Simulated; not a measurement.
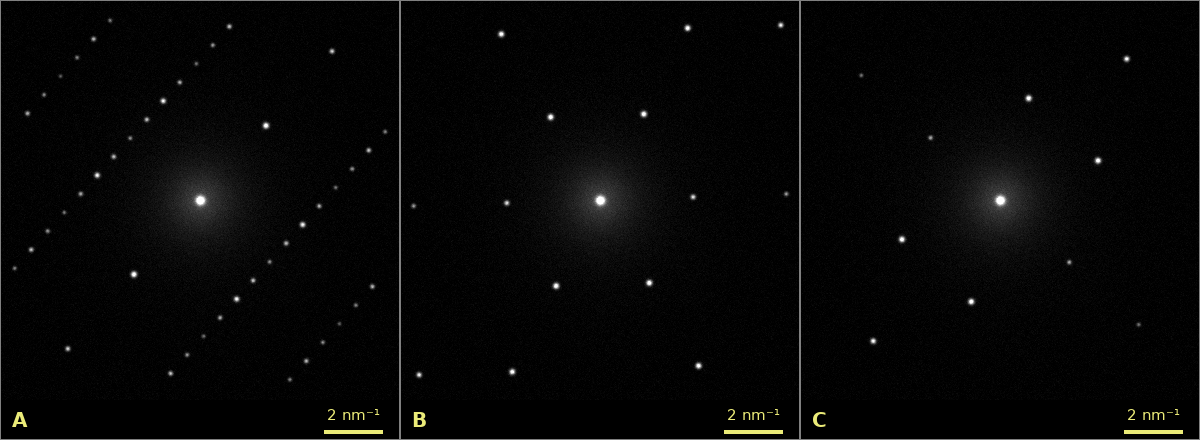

Simulated selected-area electron diffraction patterns (200 kV, kinematic approximation, thin crystal, B = 0.5 Å² for all atoms).

All three come from In, space group P6_3/mmc (No. 194), a = 3.54 Å, c = 11.49 Å (hexagonal axes). Structure: the geometry relaxed with DFT, BLYP, plane waves (420 eV) with PAW, scalar-relativistic; the starting structure was generated, so it need not be a known form of this composition.

```cif
data_structure
_symmetry_space_group_name_H-M 'P6_3/mmc'
_symmetry_Int_Tables_number 194
_cell_length_a 3.5394
_cell_length_b 3.5394
_cell_length_c 11.4898
_cell_angle_alpha 90.000
_cell_angle_beta 90.000
_cell_angle_gamma 120.000
_cell_volume 124.65
loop_
_atom_site_label
_atom_site_type_symbol
_atom_site_symmetry_multiplicity
_atom_site_Wyckoff_symbol
_atom_site_fract_x
_atom_site_fract_y
_atom_site_fract_z
_atom_site_occupancy
In1 In 2 a 0.00000 0.00000 0.00000 1
In2 In 2 c 0.33333 0.66667 0.25000 1
```

**Assign the zone axes [100], [101], [201] to A, B and C.**

A is [100]: rectangular net of 0 0 1 (itself extinct) at d = 11.49 Å and 0 1 0 at d = 3.07 Å, at 90.0°. B is [101]: centred rectangular net of 0 1 0 at d = 3.07 Å and 1 0 -1 at d = 2.96 Å, at 61.1°. C is [201]: centred rectangular net of 0 1 0 at d = 3.07 Å and 1 0 -2 at d = 2.70 Å, at 63.8°.

Run time: the BLYP relaxation behind this (4 atoms in its input) took 30 s of wall time on 2 threads (processor not recorded). The program was a development build.
